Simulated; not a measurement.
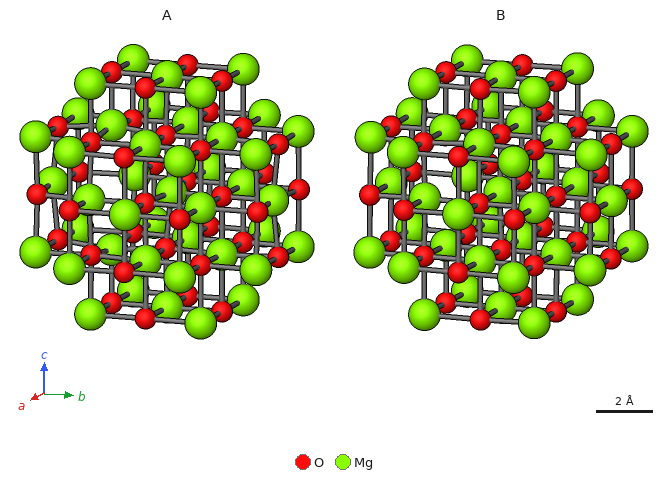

Two geometries of a defect cell of composition O₃₁Mg₃₂ (cell charge +2), drawn at one scale. One is the start of a relaxation, the other its converged end. Style: ball-and-stick. Shown: the atoms within 5.8 Å of the atom that moves most (axes of the cell of the calculation (origin shifted)), slightly off an axis.

Computed with DFT, PBEsol, PAW, plane waves. Settings: plane-wave cutoff 420 eV; k-point mesh 1 × 1 × 1; mesh shifted by (0.25, 0.25, 0.25); no spin polarisation; atoms relaxed in a fixed cell; force threshold 0.03 eV/Å; at most 80 steps.

Question: Which geometry has the lower energy?

Answer: Structure A is the relaxed one. The largest move is that of a Mg atom, 0.21 Å along +b. By element the largest moves are Mg 0.21 Å, O 0.10 Å. The lattice vectors keep their values. Among the contacts that change: Mg–O 2.162 → 1.941 Å, Mg–O 2.132 → 1.941 Å, Mg–O 2.099 → 1.941 Å, Mg–O 2.065 → 2.157 Å. Bond angles that change, for instance: Mg–O–Mg 88.3° → 101.9°, Mg–O–Mg 88.9° → 101.9°, Mg–O–Mg 89.5° → 101.9°. After 4 geometry steps the energy has fallen by 2.598 eV per cell of the calculation. Largest force component: 3.2 eV/Å at the start, 0.015 eV/Å at the end.

Limits of the set-up: the periodic images lie only 8.4 Å apart, so the values are limited by the cell's size; the cell is charged, on a uniform background, and energies carry no finite-size correction.

The PBEsol relaxation behind this (63 atoms in its input) needed 3.3 s (wall time) on one NVIDIA GB200 GPU, with 8 threads of Arm Neoverse V2. The command was `dft run in.yaml --threads 8 --pin off --max-ram 118750MiB --runs-dir r --events-out ev --progress --plain --backend cuda --devices 0, --max-vram 170GiB`. The host was shared, and the program was a development build.
